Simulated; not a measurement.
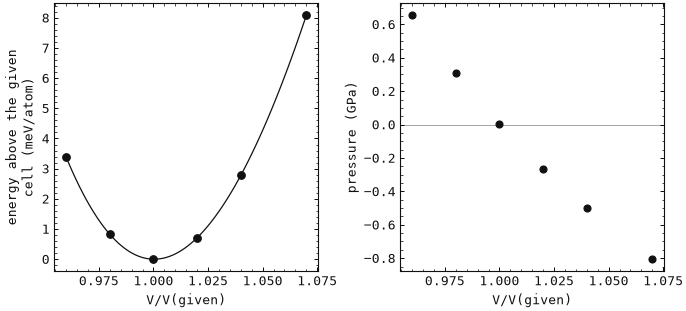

The plot gives the computed energy above the given cell and pressure against V/V(given) for CsCl, space group Fm-3m (No. 225) (cell built by us, not taken from a database).

Cell as given: a = 4.954 Å, b = 4.954 Å, c = 4.954 Å, α = 60.00°, β = 60.00°, γ = 60.00°; 2 atoms.

Computed with an electronic-structure code: plane-wave density functional theory, PAW datasets, Gaussian smearing 0.05 eV: equation of state, the given cell scaled in volume with shape and atoms relaxed at each volume (as far as symmetry leaves them free); third-order Birch-Murnaghan fit. Level: r2SCAN, no spin polarisation.

| setting | value |
| --- | --- |
| PAW set | soft_2 |
| wave cutoff | 500 eV |
| k mesh | 6×6×6 |

V(given) is 42.98 Å³/atom.

The numbers behind the figure:

```tsv
V/V(given)	energy above the given cell (meV/atom)	pressure (GPa)
0.96	3.39	0.654
0.98	0.82	0.309
1.00	0.00	0.005
1.02	0.71	-0.264
1.04	2.78	-0.502
1.07	8.08	-0.806
```

Cost: 6 of the runs behind this (r2SCAN single point; inputs of 2 atoms) needed 1.8 to 9.7 s of wall time each (median 2 s), on 2 threads of Arm Neoverse V2. The hosts were shared, and the program was a development build.
